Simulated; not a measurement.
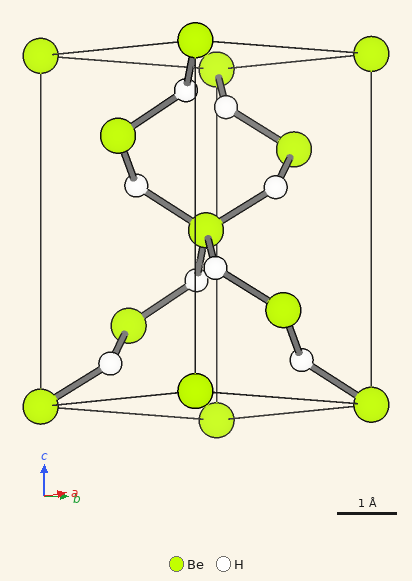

Lattice vibrations of solid BeH$_{2}$ (a generated structure), space group I-42d (No. 122), at the zone centre. A ball-and-stick model of the conventional cell (2 times the calculation's cell), seen from a free direction. Lengths and directions refer to the drawn axes.

The calculation used DFT PBE, scalar-relativistic, plane waves, PAW.

Input file:
```yaml
crystal:
  lattice:
    - [-2.0195860877, 2.0195860877, 3.0355495803]
    - [2.0195860877, -2.0195860877, 3.0355495803]
    - [2.0195860877, 2.0195860877, -3.0355495803]
  atoms:
    - { symbol: Be, position: [0.0, 0.0, 0.0] }
    - { symbol: Be, position: [0.75, 0.25, 0.5] }
    - { symbol: H, position: [0.7088135335, 0.125, 0.0838135335] }
    - { symbol: H, position: [0.375, 0.2911864665, 0.4161864665] }
    - { symbol: H, position: [0.0411864665, 0.625, 0.9161864665] }
    - { symbol: H, position: [0.875, 0.9588135335, 0.5838135335] }
basis:
  ecutwfc: 420
kpoints:
  mp_grid: { grid: [8, 8, 8] }
hamiltonian:
  xc: pbe
scf:
  occupations: { method: fixed }
output:
  eigenvalues: true
phonons:
  method: dfpt
  dielectric: true
  rigid_motions: translations
  eigenvectors: true
  qmesh: [4, 4, 4]
  temperatures: { t_max: 1000, t_step: 100 }
  qpath:
    path:
      - [[0.0, 0.0, 0.0], [0.0, 0.0, 0.5], [0.25, 0.25, 0.25], [0.0, 0.5, 0.0], [0.0, 0.0, 0.0], [0.5, 0.5, -0.5], [0.36065985, 0.63934015, -0.36065985]]
      - [[-0.36065985, 0.36065985, 0.36065985], [0.0, 0.0, 0.0]]
      - [[0.0, 0.0, 0.5], [-0.22131971, 0.22131971, 0.5]]
      - [[0.5, 0.5, -0.22131971], [0.5, 0.5, -0.5]]
    npoints: 8
```

Command:
```bash
dft run input.yaml --threads 1 --pin off --max-ram 2560MiB --backend cpu --events-out ev --progress --plain --runs-dir out
```

Frequencies are those without the non-analytic (LO–TO) term.

Question: Give the spectrum at this point.

Answer: The calculation's cell holds 6 atoms, so there are 15 optical modes, in 11 levels. The optical modes span 4E + 2B₁ + 2B₂ + 2A₂ + A₁. No level is unstable.

| level | symmetry | frequency (cm⁻¹) | activity |
| --- | --- | --- | --- |
| 1 | E | 388 | infrared- and Raman-active |
| 2 | B₁ | 501 | Raman-active |
| 3 | E | 515 | infrared- and Raman-active |
| 4 | B₂ | 670 | infrared- and Raman-active |
| 5 | A₂ | 766 | silent |
| 6 | A₁ | 1023 | Raman-active |
| 7 | E | 1241 | infrared- and Raman-active |
| 8 | B₁ | 1301 | Raman-active |
| 9 | B₂ | 1940 | infrared- and Raman-active |
| 10 | E | 1958 | infrared- and Raman-active |
| 11 | A₂ | 1971 | silent |

The modes drawn as arrows (one member of each degenerate set), 6 of the levels:

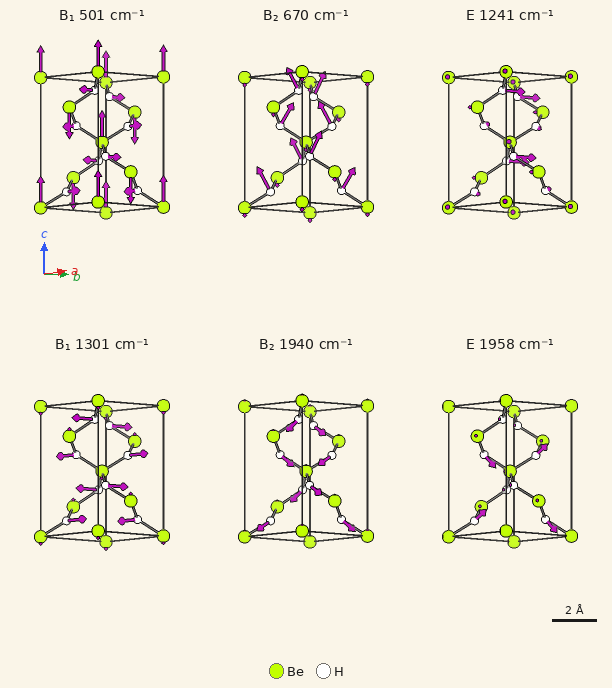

Run time: the PBE phonon run behind this took 25 min (wall time) on one thread of Arm Neoverse V1, with a peak memory of 0.93 GiB. The host was shared with other jobs. The program was a development build.
